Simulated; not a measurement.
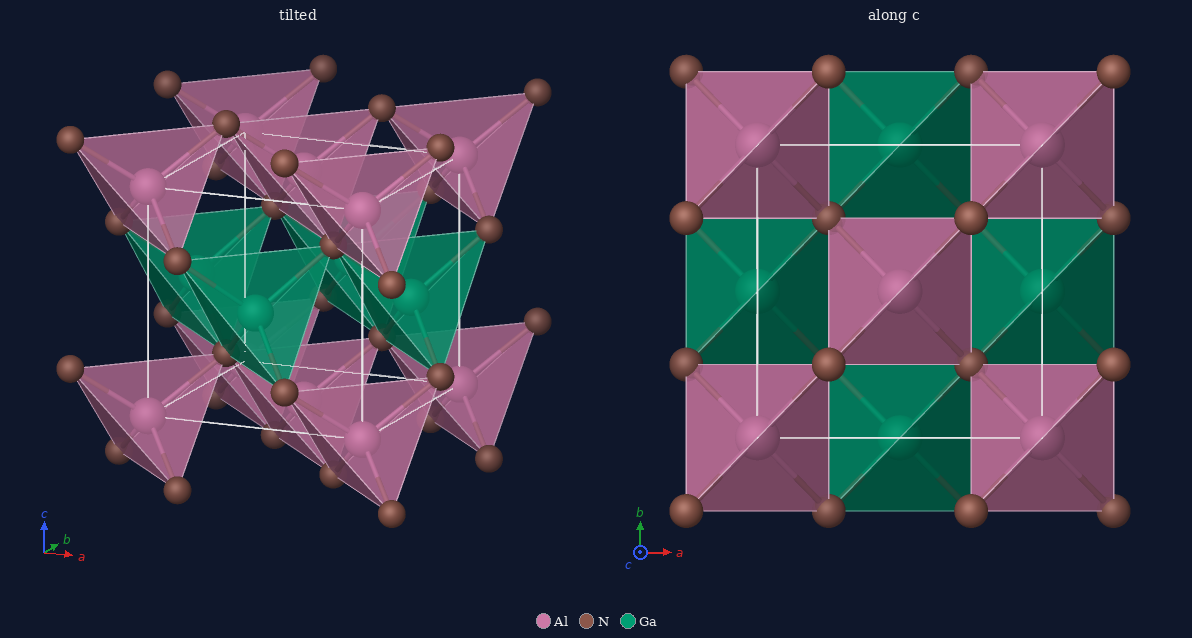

Crystal structure, polyhedral style, seen slightly off an axis and along the c axis. The frame is the conventional unit cell; atoms at its boundary are shown with their periodic copies. A few atoms beyond the faces are included.

AlGaN₂, space group C222 (No. 21), a = 4.377 Å, b = 4.500 Å, c = 4.423 Å, α = 90.00°, β = 90.00°, γ = 90.00°. Origin of the cell: a structure type filled with these elements by a generator (whether the compound takes this form wasn't checked). The cell was then strained or its atoms displaced on purpose. A calculation with the program used it as input.

This one geometry was computed with an electronic-structure code (DFT, plane waves, PAW) at three levels of theory: PBE, HSE06 and r2SCAN. It was relaxed with r2SCAN and then strained.

Q: Which level gives the highest pressure at this volume, and what does that say about its equilibrium volume?

A: Highest: PBE (5.4 GPa), which points to the largest equilibrium volume. Lowest, with the smallest volume: HSE06 (-0.3 GPa) and r2SCAN (0.0 GPa). Levels within 0.5 GPa of each other can't be told apart.

Q: How does the band gap change with the level of theory?

A: PBE: a gap of 2.79 eV, direct; r2SCAN: a gap of 3.31 eV, direct; HSE06: a gap of 4.10 eV, direct.

Q: Collect the results in a table.

A:
| level | cutoff (eV) | k-mesh of the run's cell | gap (eV) | pressure (GPa) |
| --- | --- | --- | --- | --- |
| PBE | 420 | 8×8×6 | 2.79 | 5.4 |
| HSE06 | 420 | 6×6×4 | 4.10 | -0.3 |
| r2SCAN | 500 | 8×8×6 | 3.31 | 0.0 |

Gaps are taken on the k-mesh, the band path or extra points of each run.

Wall-clock times with 4 atoms in the input: PBE single point, 1.6 s; r2SCAN single point, 3.8 s; HSE06 single point, 25 s. They ran on 4 threads (processor not recorded). Launch command: `dft run input.yaml --threads 4 --pin off --max-ram 3686MiB --backend cpu --events-out ev --progress --plain --runs-dir out`. Each time covers all that its run computed. The program was a development build.
